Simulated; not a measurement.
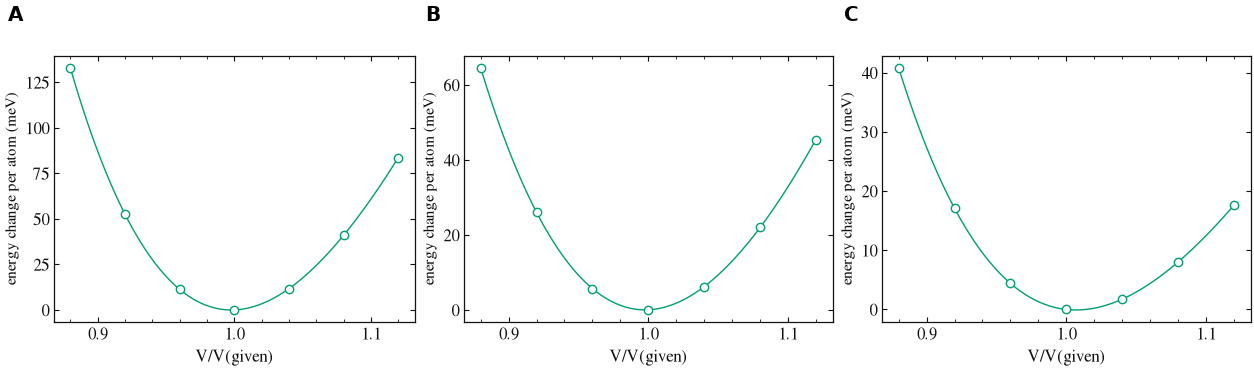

Each panel shows the energy change per atom against V/V(given) for one of these solids: Cd, Pm-3m (No. 221), 28.8 Å³/atom; Ge, P6_3/mmc (No. 194), 20.0 Å³/atom; Pd, P6_3/mmc (No. 194), 15.8 Å³/atom.

Calculation: plane-wave DFT, scalar-relativistic PAW made under PBE with cores redone for the functional, no dispersion; the given relaxed cell is scaled uniformly, energy at zero smearing counts from the unscaled cell, pressure at the given Fermi-Dirac smearing is positive in compression. Level: RPBE, no spin polarisation.

Match the panels to the solids.

A is Pd (energy change per atom from 0 meV to 133 meV, V0 15.81 Å³/atom, B0 146 GPa); B is Ge (energy change per atom from 0.00 meV to 64.59 meV, V0 19.97 Å³/atom, B0 59.6 GPa); C is Cd (energy change per atom from 0.00 meV to 40.84 meV, V0 29.05 Å³/atom, B0 20.3 GPa).

Run times: 21 timed runs behind this (RPBE equation of state) took 0.85 to 6.6 s of wall time each (median 4.2 s), on 2 threads of Arm Neoverse V2 (where recorded). Some hosts were shared, and the program was a development build.
